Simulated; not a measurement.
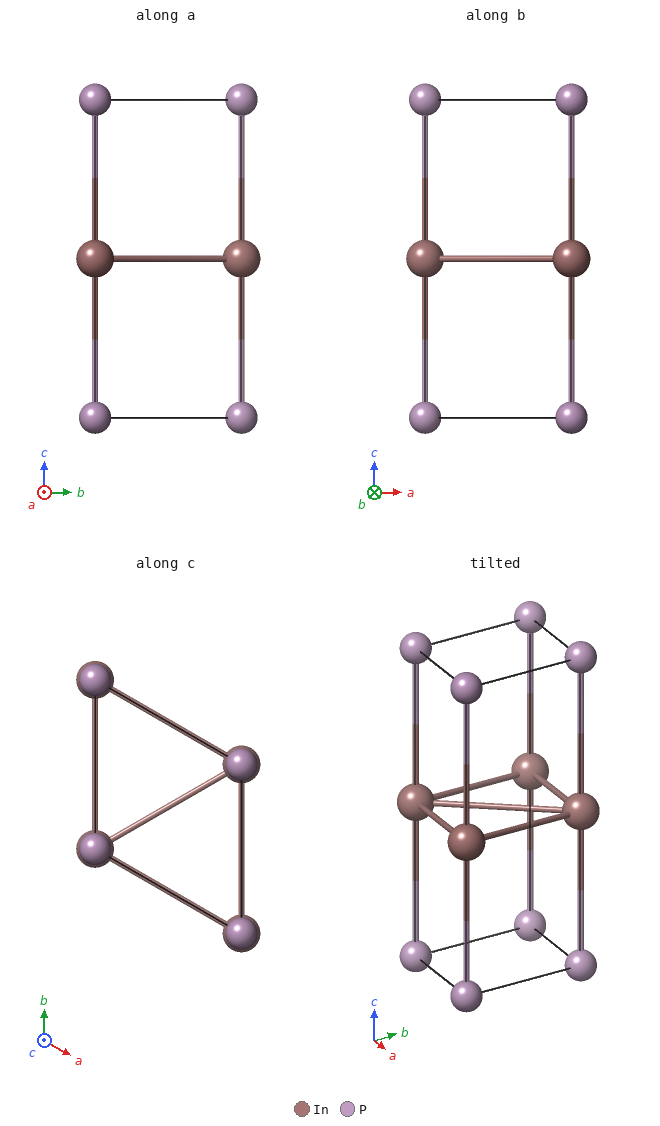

Structure drawing (ball-and-stick), viewed along the a axis, along the b axis, along the c axis and slightly off an axis. The parallelepiped is the conventional unit cell.

Lattice parameters: a = 2.9527 Å, b = 2.9527 Å, c = 5.5525 Å, α = 90.000°, β = 90.000°, γ = 120.000°.

From the views, write a CIF with its space group and independent sites.

```cif
data_structure
_symmetry_space_group_name_H-M 'P 6/m m m'
_symmetry_Int_Tables_number 191
_cell_length_a 2.9527
_cell_length_b 2.9527
_cell_length_c 5.5525
_cell_angle_alpha 90.000
_cell_angle_beta 90.000
_cell_angle_gamma 120.000
_cell_volume 41.92
loop_
_atom_site_label
_atom_site_type_symbol
_atom_site_symmetry_multiplicity
_atom_site_Wyckoff_symbol
_atom_site_fract_x
_atom_site_fract_y
_atom_site_fract_z
_atom_site_occupancy
In1 In 1 b 0.0000 0.0000 0.5000 1
P1 P 1 a 0.0000 0.0000 0.0000 1
```

Its origin is a random cell made by a generator, so it need not be a real form of the compound. Cell shown after relaxation with DFT PBE, scalar-relativistic, plane waves, PAW.

Timing: the PBE cell relaxation behind this (2 atoms in its input) took 60 s of wall time on one thread of AMD EPYC 7R43 (Zen 3), with a peak memory of 0.55 GiB. Command: `dft run input.yaml --threads 1 --pin off --max-ram 2560MiB --backend cpu --events-out ev --progress --plain --runs-dir out`. The host was shared, so the time is rough. The program was a development build.
